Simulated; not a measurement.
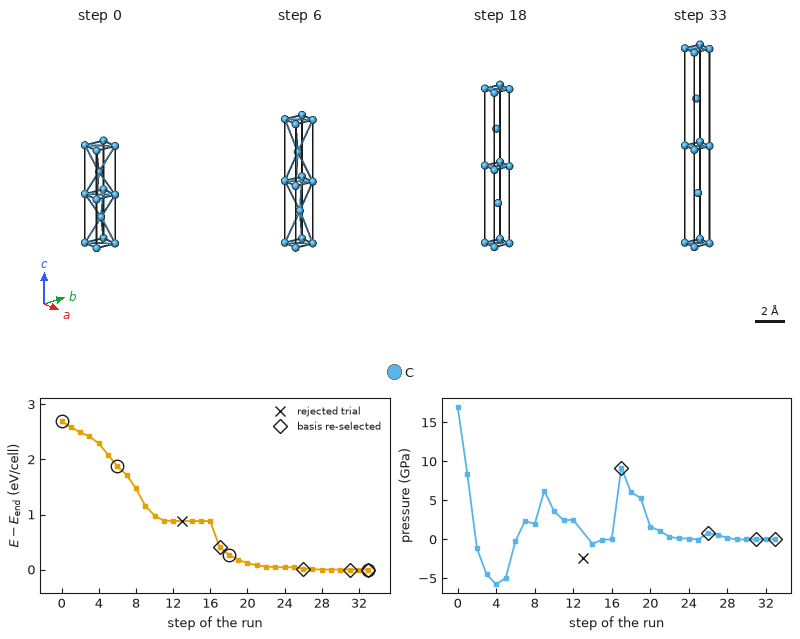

Frames of a relaxation of a crystal of C (a generated structure, set up in P6_3/mmc), marked on the history of the run. Style: ball-and-stick. Shown: the cell of the calculation, slightly off an axis.

Phase: dhcp.

The calculation used an electronic-structure code, DFT, r2SCAN, plane waves (500 eV) with PAW, scalar-relativistic.

The input:
```yaml
crystal:
  lattice:
    - [2.1071951087, 0.0, 0.0]
    - [-1.0535975543, 1.8248844949, 0.0]
    - [0.0, 0.0, 6.882099225]
  atoms:
    - { symbol: C, position: [0.0, 0.0, 0.0] }
    - { symbol: C, position: [0.0, 0.0, 0.5] }
    - { symbol: C, position: [0.3333333333, 0.6666666667, 0.25] }
    - { symbol: C, position: [0.6666666667, 0.3333333333, 0.75] }
hamiltonian:
  xc: r2scan
  pseudopotentials:
    kind: paw
    paw:
      C: "pseudopotentials/C.paw"
basis:
  ecutwfc: 500
  fft_grid_basis: typed
kpoints:
  mp_grid: { grid: [17, 17, 5], shift: [0, 0, 0] }
magnetization:
  spin_polarized: false
scf:
  occupations: { method: fermi_dirac, width: 0.1 }
relax:
  max_steps: 60
  f_tol: 0.01
  cell: {}
output:
  write_density: true
  write_potential: true
  elf: true
  volumetric_format: npy
```

Command:
```bash
dft run input.yaml --threads 1 --pin off --max-ram 3584MiB --backend cpu --events-out ev --progress --plain --runs-dir out
```

**Describe the path.**

Over 28 accepted moves (33 points after the start) the energy falls by 2.689 eV per cell of the calculation. All forces vanish by symmetry, so only the cell relaxes. Pressure: 17.03 GPa at the start and 0.00 GPa at the end. The line search rejected the trial step at point 13 of the run, counted from 0. The SCF was repeated 4 times at an unchanged geometry on a basis and grid sized afresh for the cell, which shifted the energy by 0.470 eV per cell of the calculation at most. No atom moves by more than 0.005 Å relative to the cell. The volume changes by +32.0 %, with a = b 2.107 → 1.714 Å (−18.7 %), c 6.882 → 13.730 Å (+99.5 %). Near-neighbour distances that change, for instance: C1–C3 2.107 → 3.572 Å, C1–C1 2.107 → 1.714 Å. The space group stays P6_3/mmc (No. 194). Cost: 4.1 min on 1 thread of Intel(R) Xeon(R) Platinum 8259CL CPU @ 2.50GHz (Skylake/Cascade Lake), with other jobs on the host, peak memory 0.64 GiB. Energy changes below include the shifts from bases selected anew. From step 0 to 6: volume +7.9 %, energy −0.816 eV per cell of the calculation. From step 6 to 18: volume −3.3 %, energy −1.600 eV per cell of the calculation. From step 18 to 33: volume +26.5 %, energy −0.273 eV per cell of the calculation.
